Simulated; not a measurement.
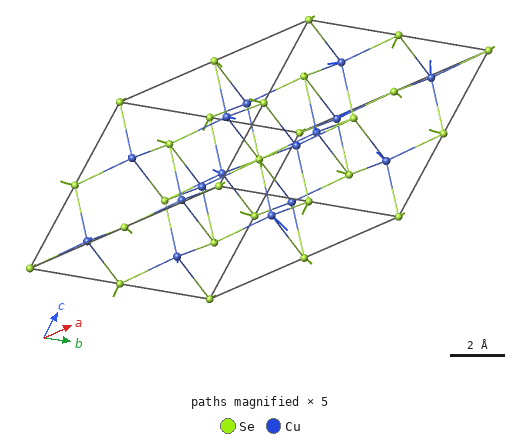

Molecular dynamics of a 24-atom cell of Cu₂Se (built on the antifluorite type), of which 36 fs are on record. Lines trace each atom's path, in the colour of its element; spheres stand at the starting positions. The excursions are magnified 5 times. Seen from a free direction in the reduced simulation cell.

Level of theory: DFT, PBEsol, plane waves, PAW. Run with plane-wave cutoff 420 eV; k-point mesh 2 × 2 × 2; Fermi-Dirac smearing 0.026 eV; Nosé-Hoover thermostat (NVT); set temperature 300 K; time step 2 fs.

> Describe the motion.

In the second half of the run the atoms are, in the root-mean-square, this far from where they began (common drift taken out): Se 0.10 Å, Cu 0.08 Å. The run lasts only 36 fs, too short to tell vibration from diffusion. Over the second half the temperature averages 224 K (spread ±24 K). The potential energy is still drifting at the end, so the run hasn't reached equilibrium. The potential energy in the second half lies on average 9.5 meV per atom above the first frame. The conserved quantity stays between 0 and 0.013 meV per atom of its start. A straight-line fit has a slope that amounts to +0.013 meV per atom over 36 fs (under 0.1 % of the mean kinetic energy), and the ripple about it is under 0.1 % of the kinetic energy's fluctuation. With a drift under 2 % and a ripple under 7 %, the integration is accurate. The run was cut off by its time limit after 18 steps.

Time and hardware: the PBEsol dynamics run behind this (24 atoms in its input) was stopped at its time limit after 7.6 min of wall time on 4 threads of Intel Xeon at 2.5 GHz (Skylake/Cascade Lake), with a peak memory of 2.7 GiB. The command was `dft run input.yaml --threads 4 --pin off --max-ram 3686MiB --backend cpu --events-out ev --progress --plain --runs-dir out`. The host was shared with other jobs. The program was a development build.
